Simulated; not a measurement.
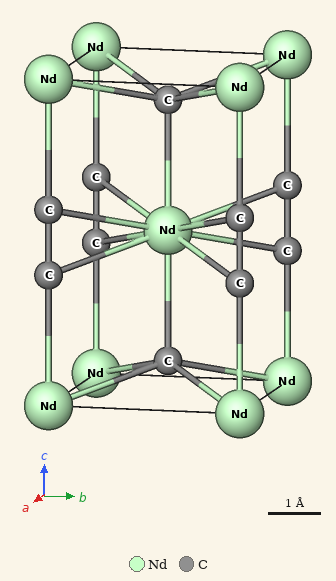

Phonons of crystalline NdC2 (a generated structure), at the zone centre. The picture is a ball-and-stick view of the conventional cell (2 times the calculation's cell), seen slightly off an axis. Lengths and directions refer to the drawn axes.

All numbers below come from DFT PBE, scalar-relativistic, plane waves, PAW; 4f electrons in the core of a trivalent norm-conserving potential. Set-up: plane-wave cutoff 660 eV; k-point mesh 16 × 16 × 16; occupations fermi dirac; smearing width 0.15 eV; no spin polarisation.

The frequencies depend somewhat on the k-mesh and the smearing.

Q: Which optical modes does it have, at what frequencies, and is it stable there?

A: The calculation's cell holds 3 atoms, so there are 6 optical modes, in 4 levels. The optical modes span E_u + A₂u + E_g + A₁g. No level is unstable.

```json
{"level": "1", "symmetry": "E_u", "frequency (cm⁻¹)": "289", "activity": "infrared-active"}
{"level": "2", "symmetry": "A₂u", "frequency (cm⁻¹)": "334", "activity": "infrared-active"}
{"level": "3", "symmetry": "E_g", "frequency (cm⁻¹)": "378", "activity": "Raman-active"}
{"level": "4", "symmetry": "A₁g", "frequency (cm⁻¹)": "1651", "activity": "Raman-active"}
```

The crystal is a metal, so free carriers screen the infrared response.

The modes drawn as arrows (one member of each degenerate set):

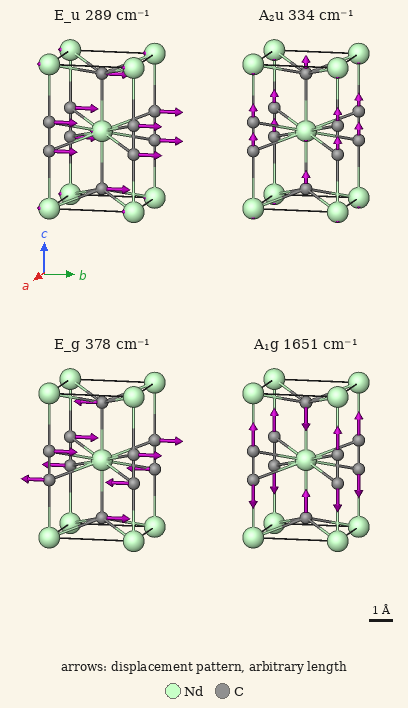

The PBE phonon run behind this took 9 min (wall time) on one thread of Arm Neoverse V2, with a peak memory of 1.9 GiB. Command: `dft run input.yaml --threads 1 --pin off --max-ram 2560MiB --backend cpu --events-out ev --progress --plain --runs-dir out`. The host was shared with other jobs. The program was a development build.
